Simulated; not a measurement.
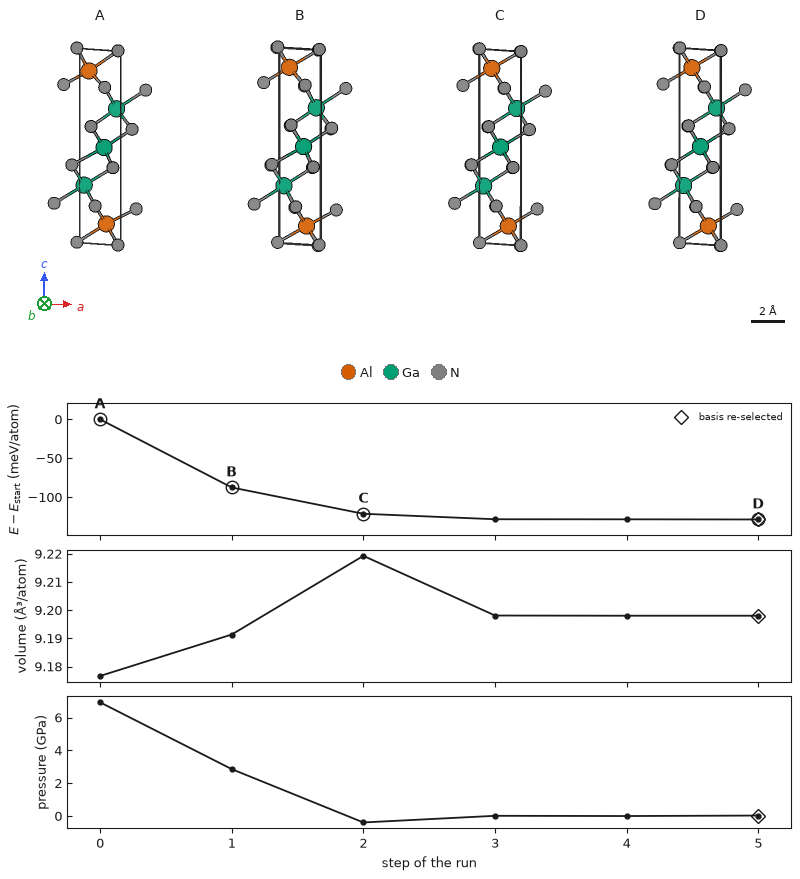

Frames of a relaxation of solid Al₂Ga₃N₅ (a generated structure, set up in P1) (coarse preliminary run), marked on the history of the run. Style: ball-and-stick. Shown: the cell of the calculation, reduced to other axes, along the b axis. Lengths and directions refer to the drawn axes.

Theory: DFT PBE, scalar-relativistic, plane waves, PAW. Set-up: plane-wave cutoff 420 eV; k-point mesh 6 × 6 × 6; occupations gaussian; smearing width 0.1 eV; no spin polarisation; cell and atoms relaxed; force threshold 0.025 eV/Å; at most 60 steps.

What happens along the run?

Answer. The largest moves relative to the cell, 0.26 Å, are those of Al and Ga atoms. By element the largest moves are Al 0.26 Å, Ga 0.26 Å, N 0.23 Å. The drawn cell changes as follows: a 2.928 → 2.961 Å (+1.1 %), b 2.967 → 2.962 Å (−0.2 %), c 12.177 → 12.228 Å (+0.4 %), α 96.4° → 96.9°, β 90.3° → 90.0°, γ 119.0° → 120.0°; the volume changes by +0.2 %. Near-neighbour distances that change, for instance: Al–N 2.343 → 2.072 Å, Al–N 1.793 → 2.059 Å, Ga–N 1.933 → 2.110 Å, Ga–N 2.287 → 2.113 Å. Among the angles between lasting bonds that change: N–Al–N 164.7° → 179.5°, N–Al–N 79.9° → 91.2°, Al–N–Al 79.9° → 91.2°. The space group (tolerance 0.01 Å) goes from P1 (No. 1) to R-3m (No. 166). Over 4 accepted moves (5 points after the start) the energy falls by 129 meV per atom. Largest force component: 5.6 eV/Å at the start, 0.015 eV/Å at the end. The pressure goes from 6.93 to 0.03 GPa. The SCF was repeated once at an unchanged geometry on a basis and grid sized afresh for the cell, which shifted the energy by 0.2 meV per atom at most. Cost: 2.6 min on 4 threads of AMD EPYC (Zen 3) (shared host), peak memory 0.71 GiB. Energy changes below include the shifts from bases selected anew. From step 0 to 1: an Al atom moves most (0.18 Å), volume +0.2 %, energy −87.5 meV per atom. From step 1 to 2: a Ga atom moves most (0.20 Å), volume +0.3 %, energy −33.8 meV per atom. From step 2 to 5: N atoms move most (0.04 Å), volume −0.2 %, energy −7.3 meV per atom.
